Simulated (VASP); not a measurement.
```xyz
12
Lattice="5.6727 0.0000 0.0000 0.0000 5.6727 0.0000 0.0000 0.0000 5.6727" Properties=species:S:1:pos:R:3 pbc="T T T"
Sr    0.0000    0.0000    0.0000
Sr    2.8364    2.8364    0.0000
Sr    2.8364    0.0000    2.8364
Sr    0.0000    2.8364    2.8364
F     1.4182    1.4182    1.4182
F     4.2545    4.2545    1.4182
F     4.2545    1.4182    4.2545
F     1.4182    4.2545    4.2545
F     4.2545    1.4182    1.4182
F     1.4182    4.2545    1.4182
F     1.4182    1.4182    4.2545
F     4.2545    4.2545    4.2545
```

Space group Fm-3m; a generated structure, not necessarily the stable one.

The calculation used VASP Kohn-Sham DFT of a periodic cell, LDA, VASP PAW LDA potentials, recommended in VASP 6.6.1.

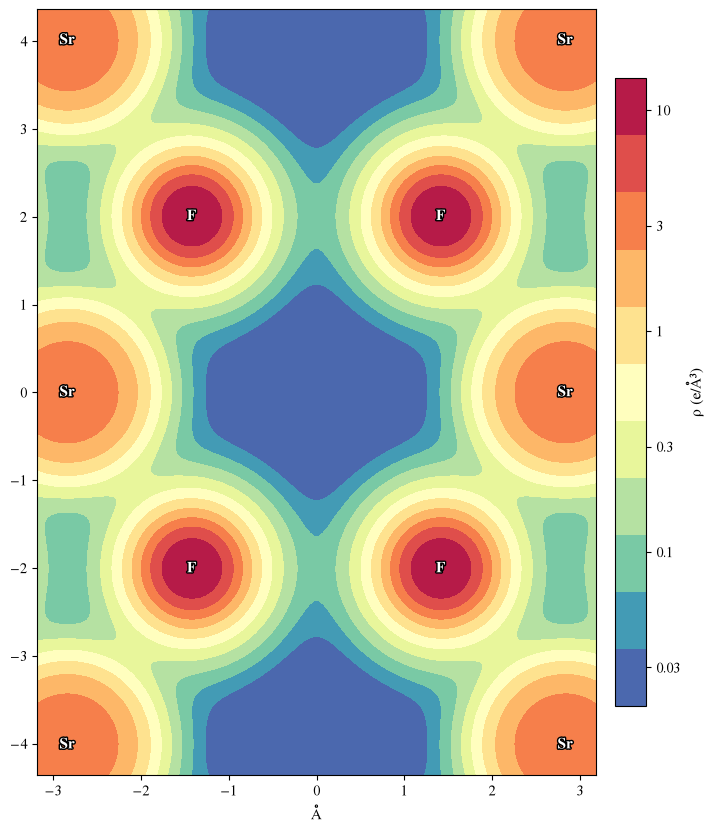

SrF₂. Valence electron density on the (110) plane of the conventional cell.

Core electrons are frozen (PAW), and the valence fields are smoothed inside the atomic spheres.

> What does the map show?

The section cuts through Sr and F sites.
Sr–F (2.46 Å): ρ at the midpoint is about 0.26 e/Å³.
Between the atoms the lowest density in this plane is 0.006 e/Å³.

> Metal or insulator at this level of theory?

It is gapped, with a Kohn–Sham gap of 6.9 eV on the k-point mesh (the band edges may lie off the mesh, which would make the gap smaller).

Timing: the VASP run behind this (3 atoms in its input) took 30 s on one MPI rank of Intel Xeon Platinum 8375C (Ice Lake). Command: `mpirun -np 1 vasp_std > vasp.out`. The host was shared with other jobs, which can slow a run.
